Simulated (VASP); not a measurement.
System: BN.

```
CELL_PARAMETERS angstrom
3.49165 0.00000 0.00000
0.00000 3.49165 0.00000
0.00000 0.00000 3.49165
ATOMIC_POSITIONS crystal
B 0.00000 0.00000 0.00000
B 0.50000 0.50000 0.00000
B 0.50000 0.00000 0.50000
B 0.00000 0.50000 0.50000
N 0.50000 0.00000 0.00000
N 0.00000 0.50000 0.00000
N 0.00000 0.00000 0.50000
N 0.50000 0.50000 0.50000
```

Space group Fm-3m; started from the rocksalt prototype, which need not be the ambient phase; computed pressure about 4 GPa in this cell.

Method: DFT, PBE, plane waves, PAW in VASP 6.6.1.

Question: What will maps of the valence pseudo-density and electron localisation function show?

Answer: B–N (1.75 Å): ρ is about 0.91 e/Å³ halfway; the ELF peaks at about 0.85 between the atoms.

Question: Metal or insulator at this level of theory?

Answer: It is gapped, with a Kohn–Sham gap of 1.2 eV at the computed k-points, an upper bound to the gap of this method.

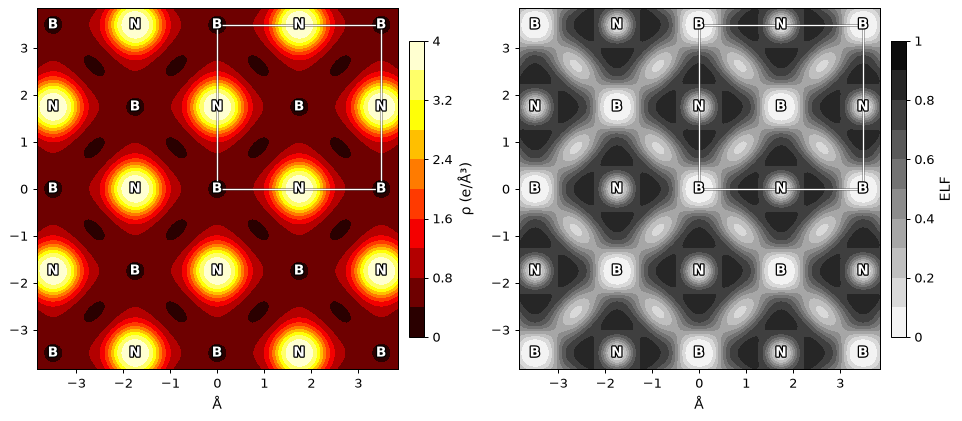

Computed valence pseudo-density and electron localisation function on the (001) plane of the conventional cell, in this order. 

Time and hardware: the PBE single point behind this (2 atoms in its input) needed 6.1 s of wall time on one MPI rank of Intel Xeon Platinum 8488C. Command: `mpirun -np 1 vasp_std`. The host was shared, so the time is rough.
